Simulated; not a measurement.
## SnPd$_{2}$: a failed or faulty run and its cure

System: SnPd$_{2}$ (Fd-3m, 6 atoms in the cell).
Method of run A: DFT, r2SCAN, plane waves, PAW, no spin polarisation.

The structure is a generated one, with these elements put on the sites of a known structure type; it need not be a known phase. Some settings of this run were made unusual or wrong on purpose. Text and figures count atoms from 1; the logs count them from 0 in places.

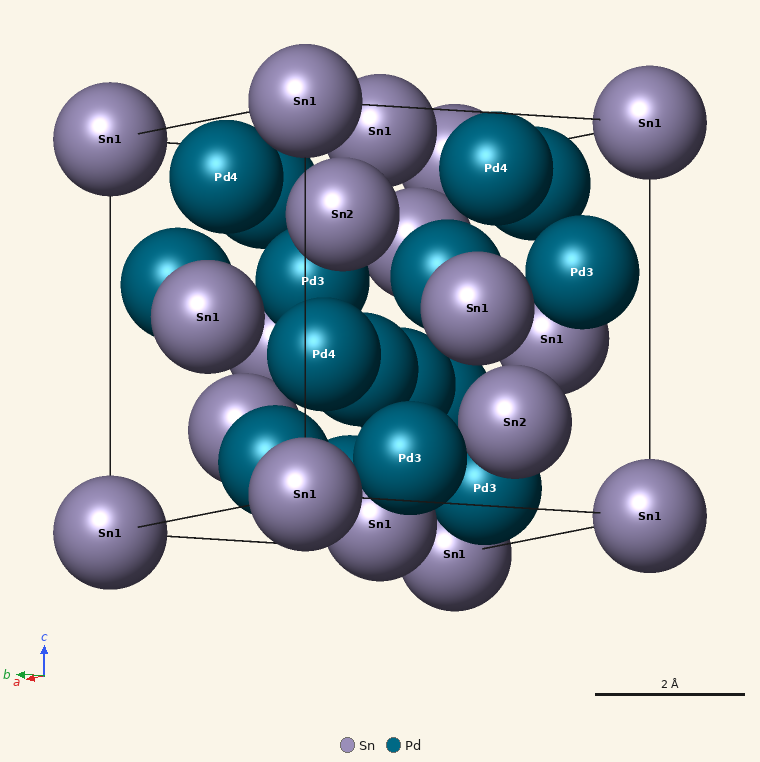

Fig. 1: The structure as given in the input (spheres-only view of the cell 4 times as large as that of the calculation, set on its symmetry axes, seen at an oblique angle; atoms are numbered from 1 in the order of the input).

**The input, run A**
```yaml
crystal:
  lattice:
    - [0.0, 2.6613419, 2.6613419]
    - [2.6613419, 0.0, 2.6613419]
    - [2.6613419, 2.6613419, 0.0]
  atoms:
    - { symbol: Sn, position: [0.0, 0.0, 0.0] }
    - { symbol: Sn, position: [0.25, 0.25, 0.25] }
    - { symbol: Pd, position: [0.625, 0.625, 0.625] }
    - { symbol: Pd, position: [0.125, 0.625, 0.625] }
    - { symbol: Pd, position: [0.625, 0.625, 0.125] }
    - { symbol: Pd, position: [0.625, 0.125, 0.625] }
  symmetry: { tolerance: 0.0003 }
kpoints:
  mp_grid: { grid: [4, 4, 4], shift: [0, 0, 0] }
magnetization:
  spin_polarized: false
scf:
  occupations: { method: fermi_dirac }
  max_iter: 100
hamiltonian:
  pseudopotentials: { kind: paw }
  xc: r2scan
basis:
  ecutwfc: 500
output:
  forces: true
  stress: true
  eigenvalues: true
```

Command:
```bash
dft run input.yaml --threads 1 --pin off --max-ram 2560MiB --backend cpu --events-out ev --progress --plain --runs-dir out
```

Hardware: 1 thread of an Arm (aarch64) CPU, shared host.

**Output, shortened to warnings, some set-up lines, iterations and results (run A)**
```
Basis set: ecut = 500 eV, 941 PW (Γ), exchange–correlation on 120×120×120 points (64 copies of the dense FFT grid, shifted against one another)
Symmetry: 48 space group operations
k-points: 8 of 64
Initial density: superposition of atomic densities (neutral atoms: chi_scale 0, normalization atom), corrected by the library's trained network
[...]
SCF iter   1: F=—  HF=-41068.235488 eV  |F-HF|=—  |Δ(HF+E_count)|=         —  Δρ=2.85e0  dr2=6.02e3  dr2_τ=1.72e2  ethr=1.77e-3  ⟨swp⟩=29.5  Hψ=5799  notcnv=0  defer=8
SCF iter   2: F=—  HF=-40518.205626 eV  |F-HF|=—  |Δ(HF+E_count)|=    5.50e2  Δρ=2.07e0  dr2=1.72e3  dr2_τ=1.68e3  ethr=1.77e-3  ⟨swp⟩=19.6  Hψ=7193  notcnv=0  defer=40
SCF iter   3: F=—  HF=-39922.620757 eV  |F-HF|=—  |Δ(HF+E_count)|=    5.96e2  Δρ=5.77e-1  dr2=1.46e2  dr2_τ=1.85e1  ethr=1.77e-3  ⟨swp⟩=20.2  Hψ=5317  notcnv=0  defer=24
SCF iter   4: F=—  HF=-39879.813472 eV  |F-HF|=—  |Δ(HF+E_count)|=    4.28e1  Δρ=1.82e-1  dr2=1.99e1  dr2_τ=2.30e0  ethr=1.77e-3  ⟨swp⟩=10.4  Hψ=2429  notcnv=0  defer=18
SCF iter   5: F=—  HF=-39875.171948 eV  |F-HF|=—  |Δ(HF+E_count)|=    4.64e0  Δρ=6.90e-2  dr2=2.46e0  dr2_τ=8.97e-2  ethr=1.77e-3  ⟨swp⟩=4.8  Hψ=1208  notcnv=0  defer=22
SCF iter   6: F=—  HF=-39874.317334 eV  |F-HF|=—  |Δ(HF+E_count)|=   8.55e-1  Δρ=1.68e-2  dr2=5.10e-2  dr2_τ=3.66e-3  ethr=1.77e-3  ⟨swp⟩=4.1  Hψ=986  notcnv=0  defer=24
SCF iter   7: F=—  HF=-39874.315111 eV  |F-HF|=—  |Δ(HF+E_count)|=   2.22e-3  Δρ=7.47e-3  dr2=1.05e-2  dr2_τ=1.51e-3  ethr=5.10e-5  ⟨swp⟩=3.5  Hψ=1082  notcnv=0  defer=24
SCF iter   8: F=—  HF=-39874.311577 eV  |F-HF|=—  |Δ(HF+E_count)|=   3.53e-3  Δρ=1.22e-3  dr2=3.16e-4  dr2_τ=2.78e-5  ethr=1.05e-5  ⟨swp⟩=3.6  Hψ=1056  notcnv=0  defer=24
SCF iter   9: F=—  HF=-39874.311586 eV  |F-HF|=—  |Δ(HF+E_count)|=   8.65e-6  Δρ=2.38e-4  dr2=1.36e-5  dr2_τ=1.98e-6  ethr=3.16e-7  ⟨swp⟩=4.1  Hψ=882  notcnv=0  defer=24
SCF iter  10: F=—  HF=-39874.311599 eV  |F-HF|=—  |Δ(HF+E_count)|=   1.31e-5  Δρ=3.80e-5  dr2=1.73e-7  dr2_τ=4.04e-8  ethr=1.36e-8  ⟨swp⟩=4.2  Hψ=1057  notcnv=0  defer=24
SCF iter  11: F=-39874.311599 eV  HF=-39874.311599 eV  |F-HF|=5.97e-9  |Δ(HF+E_count)|=   2.26e-7  Δρ=7.18e-6  dr2=6.28e-9  dr2_τ=8.02e-10  ethr=1.00e-10  ⟨swp⟩=22.0  Hψ=3715 …
SCF 1 converged in 11 iterations: F = -39874.311599 eV  dr2 = 6.28e-9
SCF converged after 11 iterations
Free energy (F): -39874.311599 eV
Harris-Foulkes:  -39874.311599 eV  (|F-HF|=5.97e-9)
Internal energy: -39874.180556 eV  (E = F + TS)
E sigma→0 (E₀):  -39874.246077 eV
Entropy (-TS):   -0.131043 eV (-21.841 meV/atom)
Fermi energy:    58.582407 eV
--- Per-component energies (eV) ---
  E_band       = 2440.455113
  E_kinetic    = 2854.362826
  E_local      = -2414.802504  (includes V_loc(G=0)·N_el)
  E_nonlocal   = 920.006617
  E_hartree    = 2260.053489
  E_xc         = -1491.310627
  E_vxc        = -1288.358286  (∫ρ·V_xc dr)
  E_paw        = -23496.809949  (= ΣΔE_a)
  E_vpaw       = -2241.510365  (= ΣTr[D̂ρ^β])
  E_aug_tail   = 0.000451  (compensation charges beyond the density's cutoff)
  E_vtau       = 90.645771  (kinetic-family band-sum trace: ∫τ·v_τ [+ j·A + Jᵃ·Aᵃ] dr)
  E_ewald      = -18505.343152
  E_core_change = -0.337707  (= ΣΔE_core)
  E_smearing   = -0.131043  (= −TS)
  E_closure    = 0.000000  (closes the sum)
  Σ components = -39874.311599   (vs F -39874.311599, Δ=0.00e0)
--- Forces (eV/Å), atoms counted from 1 ---
  atom   1  Sn     0.00000000     0.00000000     0.00000000
  atom   2  Sn     0.00000000     0.00000000     0.00000000
  atom   3  Pd     0.00000000    -0.00000000    -0.00000000
  atom   4  Pd     0.00000000    -0.00000000     0.00000000
  atom   5  Pd     0.00000000    -0.00000000     0.00000000
  atom   6  Pd     0.00000000    -0.00000000    -0.00000000
  max |Σ_I F_I| component: 9.25e-17 eV/Å
--- Stress (GPa, compression-positive) ---
     1818.836672       0.000000       0.000000
       -0.000000    1818.836672      -0.000000
       -0.000000      -0.000000    1818.836672
  P = ⅓ Tr σ = 1818.8367 GPa (18188.367 kbar)
```

Q: What went wrong, and how is the input to be mended?

A: A setting was made wrong on purpose: a lattice far too small (`crystal.lattice`). The atoms are squeezed together and the pressure is enormous. The run converged all the same; its numbers are those of the faulty input and shouldn't be used.

A run of the same system that converges differs from this input as follows (lines with − go, lines with + come):
```diff
-    - [0.0, 2.6613419, 2.6613419]
-    - [2.6613419, 0.0, 2.6613419]
-    - [2.6613419, 2.6613419, 0.0]
+    - [0.0, 3.801917, 3.801917]
+    - [3.801917, 0.0, 3.801917]
+    - [3.801917, 3.801917, 0.0]
-  max_iter: 100
+  write_density: true
+  write_potential: true
+  elf: true
+  volumetric_format: npy
```

**Output, shortened to warnings, some set-up lines, iterations and results (run B)**
```
Basis set: ecut = 500 eV, 2741 PW (Γ), exchange–correlation on 160×160×160 points (64 copies of the dense FFT grid, shifted against one another)
Symmetry: 48 space group operations
k-points: 8 of 64
Initial density: superposition of atomic densities (neutral atoms: chi_scale 0, normalization atom), corrected by the library's trained network
[...]
SCF iter   1: F=—  HF=-40021.072228 eV  |F-HF|=—  |Δ(HF+E_count)|=         —  Δρ=1.21e-2  dr2=1.16e-1  dr2_τ=3.28e-2  ethr=1.77e-3  ⟨swp⟩=6.4  Hψ=1805  notcnv=0  defer=4
SCF iter   2: F=—  HF=-40021.120900 eV  |F-HF|=—  |Δ(HF+E_count)|=   4.87e-2  Δρ=6.32e-3  dr2=1.42e-2  dr2_τ=2.44e-3  ethr=1.16e-4  ⟨swp⟩=2.2  Hψ=698  notcnv=0  defer=9
SCF iter   3: F=—  HF=-40021.119390 eV  |F-HF|=—  |Δ(HF+E_count)|=   1.51e-3  Δρ=2.60e-3  dr2=6.03e-3  dr2_τ=2.57e-4  ethr=1.42e-5  ⟨swp⟩=3.0  Hψ=990  notcnv=0  defer=9
SCF iter   4: F=—  HF=-40021.118684 eV  |F-HF|=—  |Δ(HF+E_count)|=   7.07e-4  Δρ=3.48e-4  dr2=2.05e-4  dr2_τ=6.08e-6  ethr=6.03e-6  ⟨swp⟩=2.1  Hψ=557  notcnv=0  defer=9
SCF iter   5: F=—  HF=-40021.118749 eV  |F-HF|=—  |Δ(HF+E_count)|=   6.51e-5  Δρ=1.76e-4  dr2=2.81e-5  dr2_τ=5.48e-7  ethr=2.05e-7  ⟨swp⟩=2.0  Hψ=653  notcnv=0  defer=9
SCF iter   6: F=—  HF=-40021.118764 eV  |F-HF|=—  |Δ(HF+E_count)|=   1.57e-5  Δρ=5.62e-5  dr2=3.32e-6  dr2_τ=6.17e-8  ethr=2.81e-8  ⟨swp⟩=2.0  Hψ=655  notcnv=0  defer=9
SCF iter   7: F=—  HF=-40021.118768 eV  |F-HF|=—  |Δ(HF+E_count)|=   3.59e-6  Δρ=1.24e-5  dr2=1.89e-7  dr2_τ=9.11e-9  ethr=3.32e-9  ⟨swp⟩=2.0  Hψ=740  notcnv=0  defer=9
SCF iter   8: F=-40021.118768 eV  HF=-40021.118768 eV  |F-HF|=8.64e-9  |Δ(HF+E_count)|=   1.33e-7  Δρ=3.77e-6  dr2=1.57e-8  dr2_τ=1.91e-10  ethr=1.00e-10  ⟨swp⟩=13.1  Hψ=3201 …
SCF 1 converged in 8 iterations: F = -40021.118768 eV  dr2 = 1.57e-8
SCF converged after 8 iterations
Free energy (F): -40021.118768 eV
Harris-Foulkes:  -40021.118768 eV  (|F-HF|=8.64e-9)
Internal energy: -40020.990085 eV  (E = F + TS)
E sigma→0 (E₀):  -40021.054426 eV
Entropy (-TS):   -0.128683 eV (-21.447 meV/atom)
Fermi energy:    16.116699 eV
--- Per-component energies (eV) ---
  E_band       = -921.953754
  E_kinetic    = 2434.429556
  E_local      = -10032.962887  (includes V_loc(G=0)·N_el)
  E_nonlocal   = 805.565394
  E_hartree    = 4524.141824
  E_xc         = -1390.356537
  E_vxc        = -1139.750974  (∫ρ·V_xc dr)
  E_paw        = -23407.729980  (= ΣΔE_a)
  E_vpaw       = -2119.917215  (= ΣTr[D̂ρ^β])
  E_aug_tail   = 0.000458  (compensation charges beyond the density's cutoff)
  E_vtau       = 82.391876  (kinetic-family band-sum trace: ∫τ·v_τ [+ j·A + Jᵃ·Aᵃ] dr)
  E_ewald      = -12953.740206
  E_core_change = -0.337707  (= ΣΔE_core)
  E_smearing   = -0.128683  (= −TS)
  E_closure    = 0.000000  (closes the sum)
  Σ components = -40021.118768   (vs F -40021.118768, Δ=0.00e0)
--- Forces (eV/Å), atoms counted from 1 ---
  atom   1  Sn    -0.00000000    -0.00000000    -0.00000000
  atom   2  Sn    -0.00000000     0.00000000     0.00000000
  atom   3  Pd     0.00000000    -0.00000000     0.00000000
  atom   4  Pd     0.00000000    -0.00000000     0.00000000
  atom   5  Pd     0.00000000     0.00000000     0.00000000
  atom   6  Pd     0.00000000    -0.00000000     0.00000000
  max |Σ_I F_I| component: 2.41e-16 eV/Å
--- Stress (GPa, compression-positive) ---
       -2.968792      -0.000000      -0.000000
        0.000000      -2.968792       0.000000
        0.000000       0.000000      -2.968792
  P = ⅓ Tr σ = -2.9688 GPa (-29.688 kbar)
```

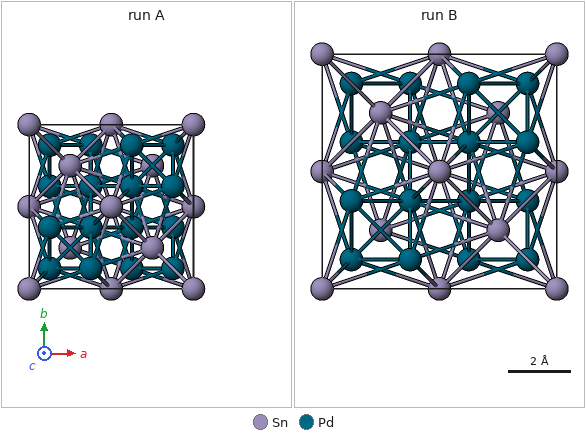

Fig. 2: The two input geometries at one scale (ball-and-stick view of the cell 4 times as large as that of the calculation, set on its symmetry axes, along the c axis). The atoms keep their places relative to the cell (all moves are under 0.005 Å). The volume changes by +191.5 %, with a = b = c 5.323 → 7.604 Å (+42.9 %). Among the contacts that change: Sn–Sn 2.305 → 3.293 Å, Pd–Sn 2.207 → 3.152 Å, Pd–Pd 1.882 → 2.688 Å.

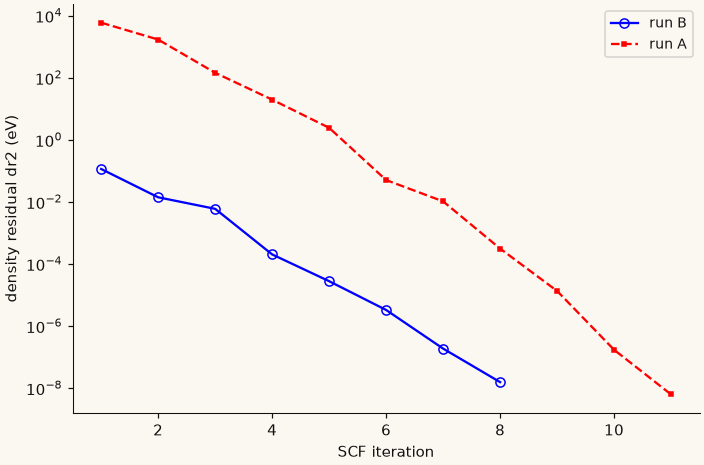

Fig. 3: Convergence of the two runs: density residual dr2 against the SCF iteration. Run B takes 8 iterations in all, and run A takes 11.

**The two runs side by side**

```csv
quantity,run A,run B
outcome,converged,converged
free energy per atom (eV),−6645.7186,−6670.1865
"energy per atom, smearing taken to zero (eV)",−6645.7077,−6670.1757
pressure (GPa),1818.84,−2.97
volume per atom (Å³),6.28,18.32
largest force (eV/Å),0.000,0.000
SCF iterations,11,8
irreducible k-points,8,8
plane waves at Γ,941,2741
wall time (shared host),7.2 s,9.8 s
```

With the same functional and potentials, run B lies 24467.9 meV per atom lower. The pressure goes from 1818.84 to −2.97 GPa. The volume per atom goes from 6.28 to 18.32 Å³. The SCF takes 8 iterations against 11. The plane waves at Γ go from 941 to 2741.
